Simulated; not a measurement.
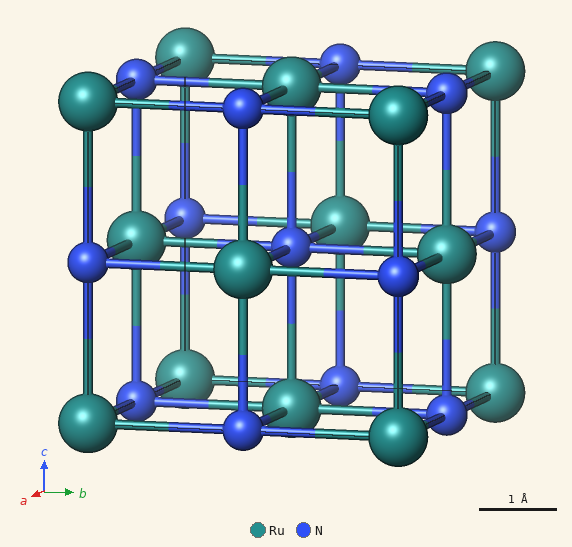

Crystal structure, ball-and-stick style, seen slightly off an axis. The frame is the conventional unit cell; atoms at its boundary are shown with their periodic copies. Cell: a = 4.27 Å, b = 4.27 Å, c = 4.27 Å, α = 90.00°, β = 90.00°, γ = 90.00°.

Shown is a generated cell, made by putting these elements into a known structure type (the compound may or may not exist in this form), as it stood before any relaxation. It was the input of a calculation with the program.

Question: Notes on the structure:

Answer: The structure is one of RuN. Space group Fm-3m (No. 225), lattice face-centred cubic. Its structure type: rock salt (NaCl type). The cell comprises 4 formula units: 4 Ru, 4 N. Around each Ru lie six N in an octahedral arrangement at about 2.1 Å. Each N has six Ru in an octahedral arrangement at about 2.1 Å. Not all metal-metal contacts are counted. The bonds build a three-dimensional framework.

The calculation used DFT, PAW plane waves, PBE, with an energy cutoff of 420 eV, k-points about 0.35 Å⁻¹ apart, Fermi-Dirac smearing of 0.1 eV, collinear spins.

Question: Which atoms carry magnetic moments in this run, and how do they order?

Answer: The state reached is ferromagnetic. Sizes: Ru 0.4 μB; net moment 1.2 μB in the run's cell of 4 atoms.

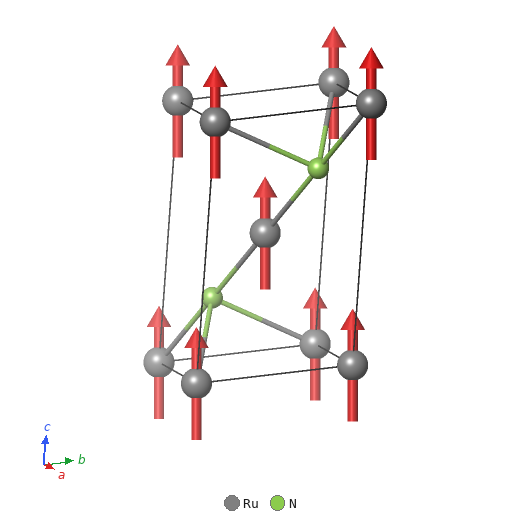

Site moments above 0.25 μB as arrows, small induced ones on non-metal atoms left out (red along the largest or up, blue against, purple across). The run's cell of 4 atoms is drawn in a reduced setting, so axes and origin can differ from the first picture.

Question: Metal or not?

Answer: A metal: bands cross the Fermi level.

Question: Give the Bader charge of each element.

Answer: Ru +1.13 e; N -1.13 e.

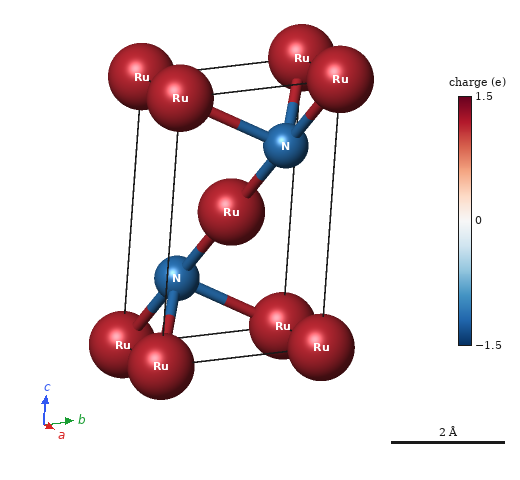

The atoms coloured by those charges. The run's cell of 4 atoms is drawn in a reduced setting, so axes and origin can differ from the first picture.

Question: Is the structure in equilibrium?

Answer: No. All forces vanish to within 0.01 eV/Å. The pressure is 9.9 GPa, so the cell would expand.

Time and hardware: the run behind this (4 atoms in its input) needed 36 s on one thread (processor not recorded). The program was a development build.
